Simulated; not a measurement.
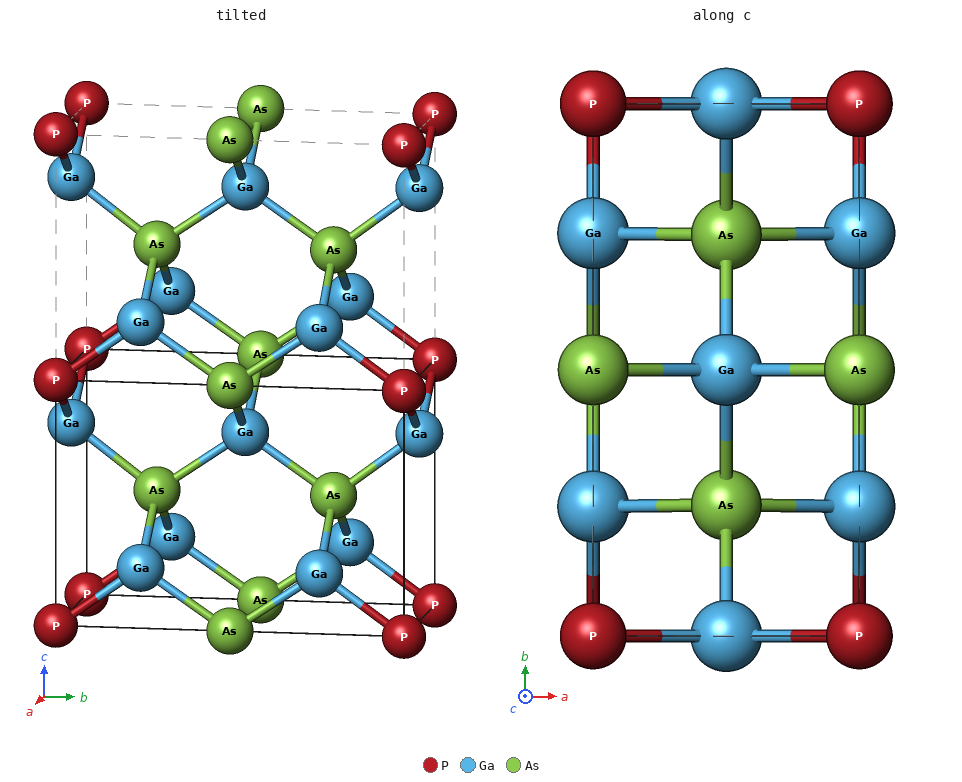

Ball-and-stick representation of a periodic structure, projected slightly off an axis and along the c axis. 1×1×2 cells are drawn; the solid outline is the conventional unit cell.

Ga4As3P, space group Pmm2 (No. 25), a = 3.97 Å, b = 7.94 Å, c = 5.61 Å, α = 90.00°, β = 90.00°, γ = 90.00°.

All computed values are from the program, difference of finished runs, DFT, PBE0, plane waves, PAW. Settings: plane waves up to 420 eV.

Is the electronic structure metallic or gapped?

A semiconductor at this level, with a gap of 2.30 eV.

Its origin is a structure type filled with these elements by a generator (whether the compound takes this form wasn't checked). Earlier steps of the study, as a rule a relaxation of our own, may have changed the cell and positions, so they can lie some per cent off the listed ones. It was the input of a calculation with the program.
